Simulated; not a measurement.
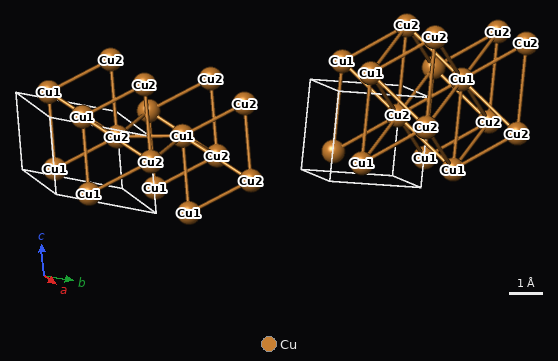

Two geometries of a crystal of Cu (built on the Bi_12 type) (coarse preliminary run), drawn at one scale. One is the start of a relaxation, the other its converged end. Style: ball-and-stick. Shown: the cell of the calculation, repeated 2 × 2 × 2 with one cell outlined, slightly off an axis.

These are results of an electronic-structure code, DFT PBE, scalar-relativistic, plane waves, PAW, not measurements. Set-up: plane-wave cutoff 420 eV; k-point mesh 6 × 6 × 8; occupations gaussian; smearing width 0.1 eV; no spin polarisation; cell and atoms relaxed; force threshold 0.04 eV/Å; at most 70 steps.

Which one is relaxed?

The right one is the relaxed one. Case: Bi type (C2/m, No. 12). The largest moves relative to the cell, 0.28 Å, are those of Cu1 and Cu2. Cu1 goes along +c. The volume changes by +3.4 %, with a = b 3.242 → 2.936 Å (−9.4 %), c 2.365 → 2.782 Å (+17.7 %), α 104.9° → 90.0°, β 104.9° → 90.0°, γ 85.0° → 90.1°. Near-neighbour distances that change, for instance: Cu1–Cu2 3.368 → 2.498 Å, Cu1–Cu1 2.365 → 2.782 Å, Cu1–Cu2 (another image) 2.751 → 2.500 Å, Cu1–Cu2 (another image) 2.261 → 2.498 Å. New near contacts form: Cu1–Cu2 (3.37 → 2.50 Å). The space group (tolerance 0.01 Å) goes from C2/m (No. 12) to I4/mmm (No. 139). After 10 accepted moves (12 points after the start) the energy has fallen by 388 meV per atom. The largest force component goes from 0.64 to 0.0033 eV/Å. The pressure goes from 19.39 to −0.20 GPa. At 2 points the geometry stayed and the basis and grid were re-selected for the new cell (energy shift of 40.6 meV per atom at most each time). The run took about 18 core-seconds on a shared host.
